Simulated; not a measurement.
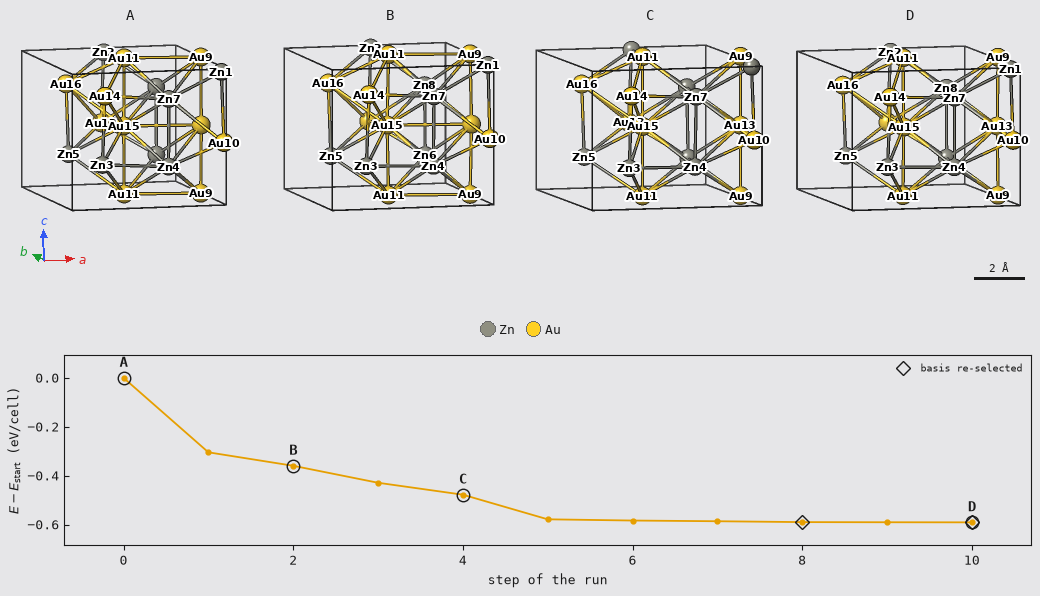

Frames of a relaxation of crystalline ZnAu (a generated structure, set up in P1) (coarse preliminary run), marked on the history of the run. A ball-and-stick model of the cell of the calculation, seen slightly off an axis.

Case: elements placed on the bcc lattice with unlike neighbours, relaxed further on a centred mesh.

Level of theory: DFT PBE, scalar-relativistic, plane waves, PAW.

Input file:
```yaml
crystal:
  lattice:
    - [6.3976866987, -0.0109509584, -0.0001463542]
    - [-0.0109509584, 7.522177136, 0.0001382422]
    - [-0.0001463542, 0.0001382422, 5.4964516379]
  atoms:
    - { symbol: Zn, position: [0.9783243478, 0.0338347692, 0.9723014857] }
    - { symbol: Zn, position: [0.5218326707, 0.9670309641, 0.972423403] }
    - { symbol: Zn, position: [0.2819852683, 0.264379191, 0.2773152959] }
    - { symbol: Zn, position: [0.7091899948, 0.2567013786, 0.2486833982] }
    - { symbol: Zn, position: [0.2182244999, 0.7364388168, 0.2772773446] }
    - { symbol: Zn, position: [0.7910020144, 0.7440620081, 0.2488032955] }
    - { symbol: Zn, position: [0.7096265689, 0.2541828266, 0.7459428706] }
    - { symbol: Zn, position: [0.7905348501, 0.7465599652, 0.7457952434] }
    - { symbol: Au, position: [0.9859863066, 0.4614842184, 0.0065730369] }
    - { symbol: Au, position: [0.9934937757, 0.0283165685, 0.4536712616] }
    - { symbol: Au, position: [0.5141883813, 0.5394241712, 0.0065395548] }
    - { symbol: Au, position: [0.5067706018, 0.9724661832, 0.453826394] }
    - { symbol: Au, position: [0.9899982241, 0.465090445, 0.5071349553] }
    - { symbol: Au, position: [0.2871921946, 0.2296870618, 0.7879866757] }
    - { symbol: Au, position: [0.510184694, 0.535606058, 0.5070850058] }
    - { symbol: Au, position: [0.2130245195, 0.7711846996, 0.7879733525] }
  symmetry: { detect: false }
basis:
  ecutwfc: 420
kpoints:
  mp_grid: { grid: [3, 3, 4] }
hamiltonian:
  xc: pbe
scf:
  occupations: { method: gaussian, width: 0.1 }
  lower_state_search: "off"
output:
  forces: true
  stress: true
  eigenvalues: true
relax:
  adjacent_minimum: "off"
  f_tol: 0.04
  max_steps: 25
  cell: { stress_tol: 0.3 }
```

Command:
```bash
dft run input.yaml --threads 4 --pin off --max-ram 9216MiB --backend cpu --events-out ev --progress --plain --runs-dir out
```

**Describe the path.**

The largest moves relative to the cell, 0.25 Å, are those of Zn3 and Zn5. Zn3 goes roughly along [0 −3 −1]. By element the largest moves are Zn 0.25 Å, Au 0.24 Å. The volume changes by −0.2 %, with a 6.398 → 6.890 Å (+7.7 %), b 7.522 → 6.917 Å (−8.0 %), c 5.496 → 5.568 Å (+1.3 %), γ 90.2° → 95.7°. Some distances before and after: Zn3–Zn5 3.991 → 3.152 Å, Zn4–Zn6 3.702 → 2.964 Å, Au9–Au11 3.077 → 3.807 Å, Zn7–Zn8 3.738 → 3.052 Å. The space group stays P2 (No. 3). The energy falls by 0.591 eV per cell of the calculation in 8 accepted moves (10 points after the start). The largest force component goes from 0.2 to 0.0054 eV/Å. The pressure goes from 0.57 to −0.01 GPa. The SCF was repeated twice at an unchanged geometry on a basis and grid sized afresh for the cell, which shifted the energy by 3.6 meV per cell of the calculation at most. The run took 8.6 min on 4 threads of Arm Neoverse V1 (shared host), peak memory 1.4 GiB. Energy changes below include the shifts from bases selected anew. From step 0 to 2: Zn atoms move most (0.11 Å), volume −0.7 %, energy −0.360 eV per cell of the calculation. From step 2 to 4: Zn and Au atoms move most (0.24 Å), volume +0.9 %, energy −0.118 eV per cell of the calculation. From step 4 to 10: Au atoms move most (0.08 Å), volume −0.4 %, energy −0.113 eV per cell of the calculation.

| step | E − E(0), meV/atom | largest force component, eV/Å | pressure, GPa | volume, Å³/atom | note |
| --- | --- | --- | --- | --- | --- |
| 0 | 0.00 | 0.2030 | 0.57 | 16.532 |  |
| 1 | -19.03 | 0.1120 | 0.30 | 16.427 |  |
| 2 | -22.48 | 0.1715 | 0.20 | 16.420 |  |
| 3 | -26.82 | 0.0989 | 0.07 | 16.458 |  |
| 4 | -29.87 | 0.1919 | -0.39 | 16.562 |  |
| 5 | -36.17 | 0.0486 | 0.21 | 16.445 |  |
| 6 | -36.48 | 0.0191 | -0.34 | 16.541 |  |
| 7 | -36.66 | 0.0151 | 0.22 | 16.461 |  |
| 8 | -36.88 | 0.0151 | 0.25 | 16.461 | same geometry, new basis |
| 9 | -36.92 | 0.0054 | -0.01 | 16.502 |  |
| 10 | -36.94 | 0.0054 | -0.01 | 16.502 | same geometry, new basis |
